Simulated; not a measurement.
## Geometry relaxation, with input and output: Si24O47H (charge −1) (part 1 of 3)

System: Si24O47H (defect cell, 72 atoms in the cell, total charge −1).
Method: DFT, PBEsol, PAW, plane waves.

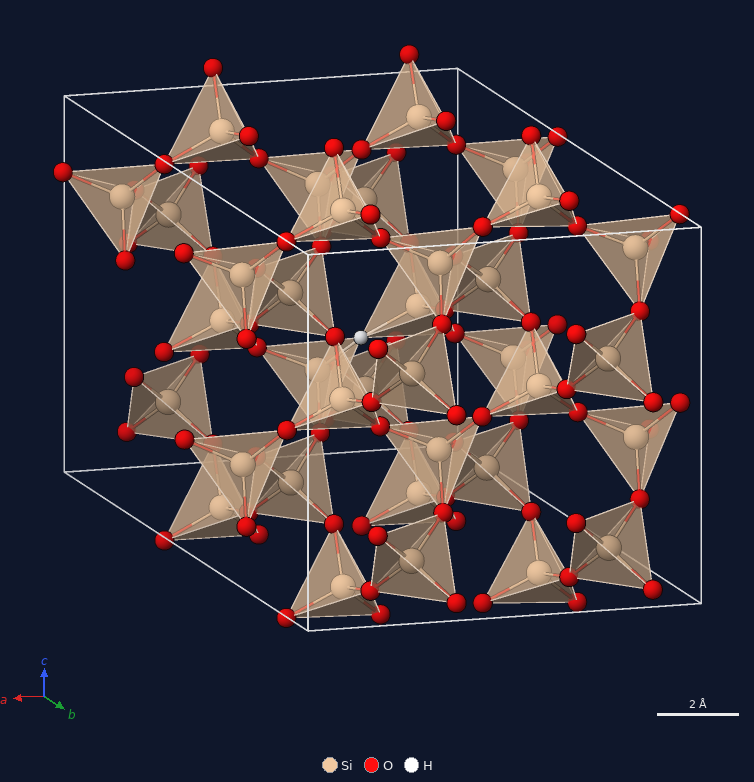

**Figure 1.** The structure as given in the input (polyhedral view of the cell of the calculation, seen at an oblique angle; polyhedra are completed across the faces of the cell).

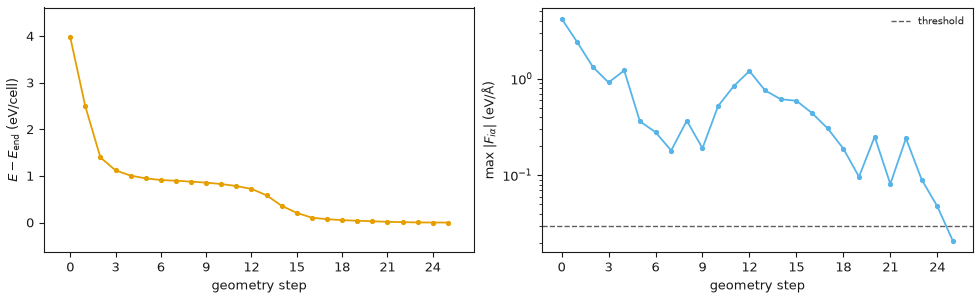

**Figure 2.** Progress of the relaxation, step by step (the first geometry is step 0 here and step 1 in the log).

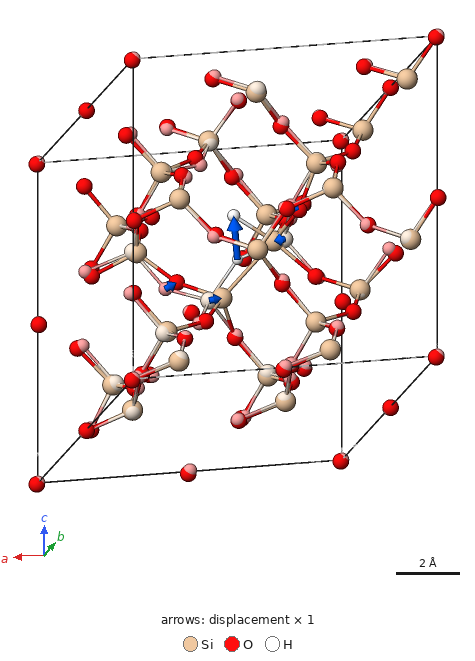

**Figure 3.** Start (faint) and end (solid) with the displacements as blue arrows, at true length (ball-and-stick view of the cell of the calculation (origin shifted), seen at an oblique angle). H72 moves most: 1.43 Å. Largest moves by element: H 1.43 Å, O 0.43 Å, Si 0.41 Å. The cell doesn't change. Among the contacts that change: Si13–H72 1.608 → 2.703 Å, Si13–Si18 3.091 → 2.466 Å, Si18–O65 1.545 → 1.722 Å, Si18–O48 1.636 → 1.752 Å. Near contacts open: Si13–H72 (1.61 → 2.70 Å). Among the angles that change: O48–Si18–H72 107.7° → 165.1°, O48–Si18–O65 111.9° → 89.6°, O65–Si18–H72 109.0° → 87.6°. The energy falls by 3.977 eV per cell of the calculation in 25 geometry steps. Largest force component: 4.2 eV/Å at the start, 0.021 eV/Å at the end. (Atoms are counted from 1 in the order of the input.)

The input that produced these results follows, with the program's output.

### The input
```yaml
crystal:
  lattice:
    - [9.901639, 0.000000, 0.000000]
    - [-4.950819, 8.575071, 0.000000]
    - [0.000000, 0.000000, 10.885880]
  atoms:
    - { symbol: Si, position: [0.236726, 0.002841, 0.166696] }
    - { symbol: Si, position: [0.236361, 0.998766, 0.667952] }
    - { symbol: Si, position: [0.232778, 0.495351, 0.165183] }
    - { symbol: Si, position: [0.231705, 0.499110, 0.667592] }
    - { symbol: Si, position: [0.739167, 0.004328, 0.169379] }
    - { symbol: Si, position: [0.735590, 0.000823, 0.665567] }
    - { symbol: Si, position: [0.734479, 0.501173, 0.164771] }
    - { symbol: Si, position: [0.735490, 0.499730, 0.668601] }
    - { symbol: Si, position: [0.005018, 0.235419, 0.331534] }
    - { symbol: Si, position: [0.999904, 0.236827, 0.832305] }
    - { symbol: Si, position: [0.002762, 0.736662, 0.331681] }
    - { symbol: Si, position: [0.003227, 0.734849, 0.834836] }
    - { symbol: Si, position: [0.503409, 0.237457, 0.335915] }
    - { symbol: Si, position: [0.503441, 0.237883, 0.829912] }
    - { symbol: Si, position: [0.501568, 0.732586, 0.333339] }
    - { symbol: Si, position: [0.502073, 0.738375, 0.831547] }
    - { symbol: Si, position: [0.261037, 0.262461, 0.000474] }
    - { symbol: Si, position: [0.265298, 0.266420, 0.501167] }
    - { symbol: Si, position: [0.263591, 0.759767, 0.999148] }
    - { symbol: Si, position: [0.267642, 0.765902, 0.498559] }
    - { symbol: Si, position: [0.763616, 0.264261, 0.000531] }
    - { symbol: Si, position: [0.763093, 0.265975, 0.497630] }
    - { symbol: Si, position: [0.764605, 0.763973, 0.000661] }
    - { symbol: Si, position: [0.767854, 0.765908, 0.499772] }
    - { symbol: O, position: [0.203166, 0.129144, 0.106025] }
    - { symbol: O, position: [0.202957, 0.130886, 0.605192] }
    - { symbol: O, position: [0.205585, 0.633951, 0.103905] }
    - { symbol: O, position: [0.206332, 0.633908, 0.608020] }
    - { symbol: O, position: [0.706179, 0.135790, 0.110058] }
    - { symbol: O, position: [0.702971, 0.130551, 0.607018] }
    - { symbol: O, position: [0.706451, 0.632998, 0.107575] }
    - { symbol: O, position: [0.706011, 0.636509, 0.606877] }
    - { symbol: O, position: [0.363165, 0.072531, 0.270842] }
    - { symbol: O, position: [0.361793, 0.070940, 0.772335] }
    - { symbol: O, position: [0.368272, 0.578583, 0.278109] }
    - { symbol: O, position: [0.368690, 0.577022, 0.772734] }
    - { symbol: O, position: [0.868467, 0.073928, 0.274355] }
    - { symbol: O, position: [0.867619, 0.074424, 0.771692] }
    - { symbol: O, position: [0.868183, 0.574398, 0.274887] }
    - { symbol: O, position: [0.866708, 0.572222, 0.774372] }
    - { symbol: O, position: [0.426474, 0.294425, 0.939802] }
    - { symbol: O, position: [0.427601, 0.791108, 0.440059] }
    - { symbol: O, position: [0.426580, 0.791844, 0.944592] }
    - { symbol: O, position: [0.928540, 0.294044, 0.438187] }
    - { symbol: O, position: [0.928429, 0.295309, 0.937923] }
    - { symbol: O, position: [0.924934, 0.792513, 0.440682] }
    - { symbol: O, position: [0.926284, 0.792541, 0.941931] }
    - { symbol: O, position: [0.133883, 0.204767, 0.392303] }
    - { symbol: O, position: [0.131722, 0.206674, 0.894099] }
    - { symbol: O, position: [0.131428, 0.705714, 0.393933] }
    - { symbol: O, position: [0.135064, 0.708778, 0.891023] }
    - { symbol: O, position: [0.636958, 0.204993, 0.391960] }
    - { symbol: O, position: [0.630952, 0.202144, 0.892469] }
    - { symbol: O, position: [0.634178, 0.705624, 0.393020] }
    - { symbol: O, position: [0.633231, 0.705944, 0.893364] }
    - { symbol: O, position: [0.071825, 0.367906, 0.225014] }
    - { symbol: O, position: [0.075473, 0.371947, 0.725222] }
    - { symbol: O, position: [0.069969, 0.860749, 0.223459] }
    - { symbol: O, position: [0.072896, 0.866074, 0.725364] }
    - { symbol: O, position: [0.576721, 0.366594, 0.228347] }
    - { symbol: O, position: [0.572504, 0.364794, 0.722866] }
    - { symbol: O, position: [0.573330, 0.866850, 0.226334] }
    - { symbol: O, position: [0.574773, 0.864085, 0.725965] }
    - { symbol: O, position: [0.292122, 0.424562, 0.061132] }
    - { symbol: O, position: [0.292317, 0.420758, 0.558444] }
    - { symbol: O, position: [0.288524, 0.924310, 0.059550] }
    - { symbol: O, position: [0.294971, 0.923825, 0.559219] }
    - { symbol: O, position: [0.793808, 0.424578, 0.057328] }
    - { symbol: O, position: [0.795200, 0.430636, 0.561303] }
    - { symbol: O, position: [0.793448, 0.923427, 0.059545] }
    - { symbol: O, position: [0.790491, 0.924006, 0.561258] }
    - { symbol: H, position: [0.428508, 0.294875, 0.440319] }
  symmetry: { detect: false }
kpoints:
  mp_grid: { grid: [1, 1, 1], shift: [0.25, 0.25, 0.25] }
hamiltonian:
  xc: pbesol
total_charge: -1
scf:
  occupations: { method: fermi_dirac, width: 0.01 }
relax:
  f_tol: 0.03
  max_steps: 80
  escape_saddle: false
  adjacent_minimum: "off"
output:
  forces: true
  eigenvalues: true
  populations: true
  charged_corrections: { epsilon: 4.5 }
  write_density: true
  write_potential: true
  elf: true
  volumetric_format: npy
```

Command:
```bash
dft run in.yaml --threads 8 --pin off --max-ram 17100MiB --runs-dir r --events-out ev --progress --plain
```

### The program's output
```
Pseudopotentials: kind: paw
Functional definition: PBEsol
  exchange = pbesol_x
  correlation = pbesol_c
Crystal: 72 atoms, lattice volume = 924.290 Å³
Basis set: ecut = 420 eV, 18049 PW (Γ), exchange–correlation on 144×144×150 points (8 copies of the dense FFT grid, shifted against one another)
Bands: 262, of which v1, the nominal top of the filled ones, is band 190 counted from 1 (189 counted from 0)
Symmetry: 1 space group operations
k-points: 1
Non-local potential: Si, projectors of the file, l = 0: 2, l = 1: 2, l = 2: 2
Non-local potential: O, projectors of the file, l = 0: 2, l = 1: 2, l = 2: 1
Non-local potential: H, projectors of the file, l = 0: 2, l = 1: 1
PAW form: soft (Blöchl's): semilocal exchange-correlation on the pseudo side does not see the compensation charge
PAW frozen core: Si, regenerated for the run's functional, and the local potential with it (the file was generated under x = pbe(κ = 0.804, μ = 0.2195149727645171), c = pbe(β = 0.06672455060314922))
PAW frozen core: O, regenerated for the run's functional, and the local potential with it (the file was generated under x = pbe(κ = 0.804, μ = 0.2195149727645171), c = pbe(β = 0.06672455060314922))
PAW one-centre angular grid: Si, 110 points (default); XC on 64 Gauss nodes
PAW one-centre angular grid: O, 110 points (default); XC on 64 Gauss nodes
PAW one-centre angular grid: H, 110 points (default); XC on 64 Gauss nodes
Initial density: superposition of atomic densities (neutral atoms scaled as one to the charged cell's electrons: chi_scale 0, normalization atom), corrected by the library's trained network
Initial wavefunctions: pseudopotential atomic-orbital guess
Functional: x = pbesol(κ = 0.804, μ = 0.12345679012345678), c = pbesol(β = 0.046)
SCF iter   1: F=—  HF=-41362.616428 eV  |F-HF|=—  |Δ(HF+E_count)|=         —  Δρ=2.36e-2  dr2=8.95e0  ethr=1.77e-3  ⟨swp⟩=6.0  Hψ=1270  notcnv=0  defer=35
preconditioner: auto → Resta (q_TF=auto, 2.353 Å⁻¹)  ε∞=3.1  [insulator: Δε(μ)=2.368 eV  Ē_g=16.354 eV  σ=0.010 eV  W_gap=1.00  n_scr=212 (ndim 8)  ℏωp=23.8 eV  f_vac=0.116  D(μ)=0.00/eV (n_scr^D=0)  ε∞_Penn≈3.1]
SCF iter   2: F=—  HF=-41360.036254 eV  |F-HF|=—  |Δ(HF+E_count)|=    2.58e0  Δρ=7.75e-3  dr2=1.46e0  ethr=1.77e-3  ⟨swp⟩=4.0  Hψ=471  notcnv=0  defer=66
SCF iter   3: F=—  HF=-41359.583570 eV  |F-HF|=—  |Δ(HF+E_count)|=   4.53e-1  Δρ=3.13e-3  dr2=1.49e-1  ethr=3.85e-4  ⟨swp⟩=3.0  Hψ=310  notcnv=0  defer=66
SCF iter   4: F=—  HF=-41359.551624 eV  |F-HF|=—  |Δ(HF+E_count)|=   3.19e-2  Δρ=1.54e-3  dr2=3.06e-2  ethr=3.92e-5  ⟨swp⟩=3.0  Hψ=512  notcnv=0  defer=66
SCF iter   5: F=—  HF=-41359.553515 eV  |F-HF|=—  |Δ(HF+E_count)|=   1.89e-3  Δρ=9.12e-4  dr2=2.02e-2  ethr=8.05e-6  ⟨swp⟩=4.0  Hψ=358  notcnv=0  defer=66
SCF iter   6: F=—  HF=-41359.548451 eV  |F-HF|=—  |Δ(HF+E_count)|=   5.06e-3  Δρ=2.71e-4  dr2=2.61e-3  ethr=5.33e-6  ⟨swp⟩=2.0  Hψ=366  notcnv=0  defer=66
SCF iter   7: F=—  HF=-41359.548297 eV  |F-HF|=—  |Δ(HF+E_count)|=   1.54e-4  Δρ=2.05e-4  dr2=9.60e-4  ethr=6.86e-7  ⟨swp⟩=2.0  Hψ=408  notcnv=0  defer=66
SCF iter   8: F=—  HF=-41359.548166 eV  |F-HF|=—  |Δ(HF+E_count)|=   1.32e-4  Δρ=7.08e-5  dr2=1.18e-4  ethr=2.53e-7  ⟨swp⟩=2.0  Hψ=198  notcnv=0  defer=66
SCF iter   9: F=-41359.548153 eV  HF=-41359.548157 eV  |F-HF|=3.28e-6  |Δ(HF+E_count)|=   8.77e-6  Δρ=2.15e-5  dr2=6.79e-6  ethr=5.92e-9  ⟨swp⟩=20.0  Hψ=2800  notcnv=0
SCF 1 converged in 9 iterations: F = -41359.548153 eV  dr2 = 6.79e-6
  greatest PAW one-centre occupation: 0.871 electrons in one spin orbital (limit 2), on the O atom at site 64 (counted from 0), in its partial waves of l = 0
relax step   1: F+E_penalty+E_count = -41359.54815345 eV  Δ(F+E_penalty+E_count) = +0.000e0 eV  max|allowed force component| = 4.195e0 eV/Å  Δτ_max = 0.0000 Å  (9 SCF iters, dr2 threshold 2.25e-5 eV, accepted)
Initial density: handed on by an earlier stage of this run
Initial wavefunctions: those handed on with the density
iter 1 solved again at ethr=1.22e-4 eV; its pass at ethr=3.10e-3 eV (dr2=4.63e-1 eV) is discarded
SCF iter   1: F=—  HF=-41361.164071 eV  |F-HF|=—  |Δ(HF+E_count)|=         —  Δρ=8.94e-3  dr2=4.68e-1  ethr=1.22e-4  ⟨swp⟩=2.0  Hψ=917  notcnv=0  defer=66
preconditioner: auto → Resta (q_TF=auto, 2.353 Å⁻¹)  ε∞=3.1  [insulator: Δε(μ)=0.642 eV  Ē_g=16.557 eV  σ=0.010 eV  W_gap=1.00  n_scr=212 (ndim 8)  ℏωp=23.8 eV  f_vac=0.106  D(μ)=0.00/eV (n_scr^D=0)  ε∞_Penn≈3.1]
SCF iter   2: F=—  HF=-41361.058329 eV  |F-HF|=—  |Δ(HF+E_count)|=   1.06e-1  Δρ=4.60e-3  dr2=1.15e-1  ethr=1.22e-4  ⟨swp⟩=2.0  Hψ=302  notcnv=0  defer=66
SCF iter   3: F=—  HF=-41361.037837 eV  |F-HF|=—  |Δ(HF+E_count)|=   2.05e-2  Δρ=1.67e-3  dr2=1.81e-2  ethr=3.03e-5  ⟨swp⟩=2.0  Hψ=349  notcnv=0  defer=66
SCF iter   4: F=—  HF=-41361.032703 eV  |F-HF|=—  |Δ(HF+E_count)|=   5.13e-3  Δρ=3.11e-4  dr2=8.26e-4  ethr=4.77e-6  ⟨swp⟩=2.0  Hψ=417  notcnv=0  defer=66
SCF iter   5: F=—  HF=-41361.033031 eV  |F-HF|=—  |Δ(HF+E_count)|=   3.28e-4  Δρ=1.01e-4  dr2=9.18e-5  ethr=2.17e-7  ⟨swp⟩=3.0  Hψ=332  notcnv=0  defer=66
SCF iter   6: F=-41361.033063 eV  HF=-41361.033066 eV  |F-HF|=3.24e-6  |Δ(HF+E_count)|=   3.55e-5  Δρ=5.53e-5  dr2=2.42e-5  ethr=2.41e-8  ⟨swp⟩=21.0  Hψ=3013  notcnv=0
SCF 2 converged in 6 iterations: F = -41361.033063 eV  dr2 = 2.42e-5
  greatest PAW one-centre occupation: 0.869 electrons in one spin orbital (limit 2), on the O atom at site 64 (counted from 0), in its partial waves of l = 0
relax step   2: F+E_penalty+E_count = -41361.03306288 eV  Δ(F+E_penalty+E_count) = -1.485e0 eV  max|allowed force component| = 2.392e0 eV/Å  Δτ_max = 0.1270 Å  (6 SCF iters, dr2 threshold 1.00e-4 eV, accepted)
preconditioner: auto → Resta (q_TF=auto, 2.353 Å⁻¹)  ε∞=3.1  [insulator: Δε(μ)=1.192 eV  Ē_g=16.529 eV  σ=0.010 eV  W_gap=1.00  n_scr=212 (ndim 8)  ℏωp=23.8 eV  f_vac=0.105  D(μ)=0.00/eV (n_scr^D=0)  ε∞_Penn≈3.1]
relax step   3: F+E_penalty+E_count = -41362.12800821 eV  Δ(F+E_penalty+E_count) = -1.095e0 eV  max|allowed force component| = 1.323e0 eV/Å  Δτ_max = 0.2000 Å  (6 SCF iters, dr2 threshold 1.00e-4 eV, accepted)
preconditioner: auto → Resta (q_TF=auto, 2.353 Å⁻¹)  ε∞=3.1  [insulator: Δε(μ)=1.861 eV  Ē_g=16.475 eV  σ=0.010 eV  W_gap=1.00  n_scr=212 (ndim 8)  ℏωp=23.8 eV  f_vac=0.105  D(μ)=0.00/eV (n_scr^D=0)  ε∞_Penn≈3.1]
relax step   4: F+E_penalty+E_count = -41362.40499919 eV  Δ(F+E_penalty+E_count) = -2.770e-1 eV  max|allowed force component| = 9.137e-1 eV/Å  Δτ_max = 0.2000 Å  (6 SCF iters, dr2 threshold 1.00e-4 eV, accepted)
preconditioner: auto → Resta (q_TF=auto, 2.353 Å⁻¹)  ε∞=3.1  [insulator: Δε(μ)=2.228 eV  Ē_g=16.481 eV  σ=0.010 eV  W_gap=1.00  n_scr=212 (ndim 8)  ℏωp=23.8 eV  f_vac=0.104  D(μ)=0.00/eV (n_scr^D=0)  ε∞_Penn≈3.1]
relax step   5: F+E_penalty+E_count = -41362.51820574 eV  Δ(F+E_penalty+E_count) = -1.132e-1 eV  max|allowed force component| = 1.217e0 eV/Å  Δτ_max = 0.1947 Å  (5 SCF iters, dr2 threshold 1.00e-4 eV, accepted)
preconditioner: auto → Resta (q_TF=auto, 2.353 Å⁻¹)  ε∞=3.1  [insulator: Δε(μ)=2.053 eV  Ē_g=16.490 eV  σ=0.010 eV  W_gap=1.00  n_scr=212 (ndim 8)  ℏωp=23.8 eV  f_vac=0.104  D(μ)=0.00/eV (n_scr^D=0)  ε∞_Penn≈3.1]
```

Run time: a run of the PBEsol relaxation behind this (72 atoms in its input) needed 15 s of wall time on one NVIDIA GB200 GPU, with 8 threads of Arm Neoverse V2. The host was shared, and the program was a development build.
